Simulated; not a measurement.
```yaml
crystal:
  lattice:
    - [5.20905, 0.00000, 0.00000]
    - [-2.60453, 4.51117, 0.00000]
    - [0.00000, 0.00000, 36.37257]
  atoms:
    - { symbol: Na, position: [0.33333, 0.66667, 0.21020] }
    - { symbol: Na, position: [0.66667, 0.33333, 0.36716] }
    - { symbol: I, position: [0.00000, 0.00000, 0.21034] }
    - { symbol: I, position: [0.00000, 0.00000, 0.36702] }
```

A structure generated by program, which may or may not match a known phase.

The calculation used an electronic-structure code, DFT r2SCAN, scalar-relativistic, plane waves, PAW.

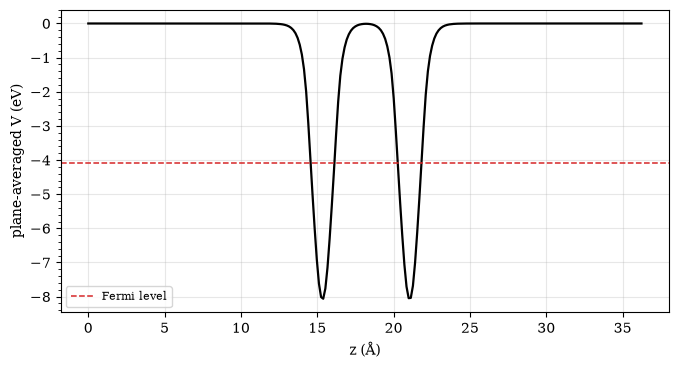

NaI. Plane average of the electrostatic potential energy of an electron across the slab.

In a PAW calculation such maps are meaningful between the atoms, not at the nuclei.

Question: How far above the Fermi level of the calculation is the vacuum level?

Answer: 4.1 eV. The slab has a gap, so where the Fermi level lies in it, or at its edge, is a convention, and this isn't a work function in the metallic sense.

Question: What are the slab's thickness and the vacuum gap?

Answer: The outermost nuclei are 5.7 Å apart, in 2 atomic planes; the rest of the cell's height, 30.7 Å, is vacuum.

Run time: the r2SCAN single point behind this (4 atoms in its input) took 80 s (wall time) on one thread of AMD EPYC 9R45 (Zen 5), with a peak memory of 2 GiB. Launch command: `dft run input.yaml --threads 1 --pin off --max-ram 2048MiB --backend cpu --events-out ev --progress --plain --runs-dir out`. The host was shared, so the time is rough. The program was a development build.
